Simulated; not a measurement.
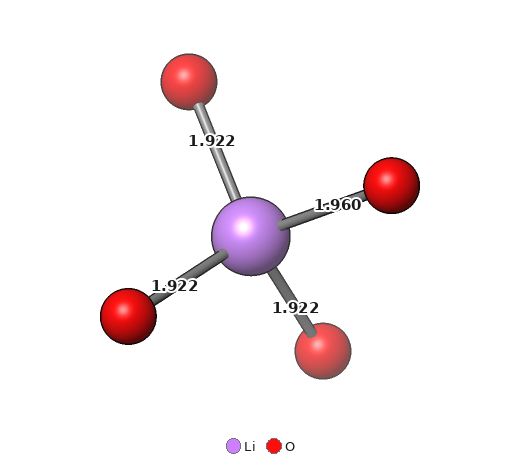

The surroundings of site Li1 (at 0.333, 0.667, 0.819) in CsLiSO₄ in space group P6_3, with bond lengths in Å.

Origin of the cell: the geometry relaxed with the program, DFT, PAW plane waves, r2scan; the starting structure was generated, so it need not be a known form of this composition.

```
Cs Li S O
1.0
     5.45457    0.00000    0.00000
    -2.72728    4.72380    0.00000
     0.00000    0.00000    8.89523
Cs Li S O
2 2 2 8
Cartesian
  0.0000 0.0000 4.4479
  0.0000 0.0000 0.0003
  0.0000 3.1492 7.2834
  2.7273 1.5746 2.8358
  0.0000 3.1492 1.8291
  2.7273 1.5746 6.2767
  0.0000 3.1492 0.3484
  2.7273 1.5746 4.7960
  0.9647 2.1377 2.3152
  4.0856 1.9043 6.7628
  0.3937 4.4904 2.3152
  1.7626 2.5861 6.7628
  -1.3583 2.8195 2.3152
  2.3336 0.2334 6.7628
```

Bond valence s = exp((R0 − d)/b), R0 fitted to published crystal structures with b = 0.37 Å; R0 in Å: Li+–O 1.449.

**Calculate the bond-valence sum of Li1 from the bonds drawn.**

3 × 0.278 + 1 × 0.251 = 1.09 v.u., against a formal valence of 1: a close match.

Further R0 (Å): Cs+–O 2.387; S6+–O 1.620.

**And over the whole structure?**

| site | x, y, z | formal valence | bond-valence sum | difference |
| --- | --- | --- | --- | --- |
| Cs1 | 0.000, 0.000, 0.500 | +1 | 1.10 | 0.10 |
| Li1 | 0.333, 0.667, 0.819 | +1 | 1.10 | 0.10 |
| S1 | 0.333, 0.667, 0.206 | +6 | 5.85 | -0.15 |
| O1 | 0.333, 0.667, 0.039 | −2 | 2.08 | 0.08 |
| O2 | 0.403, 0.453, 0.260 | −2 | 1.99 | -0.01 |

These sums include all anions within 5 Å. The global instability index (root mean square of the differences over all atoms) is 0.08 v.u.: little strain.

Cost: the run behind this (14 atoms in its input) took 3.6 min on 2 threads (processor not recorded). The command was `dft run input.yaml --threads 2 --pin off --max-ram 3584MiB --backend cpu --events-out ev --progress --plain --runs-dir out`. The program was a development build.
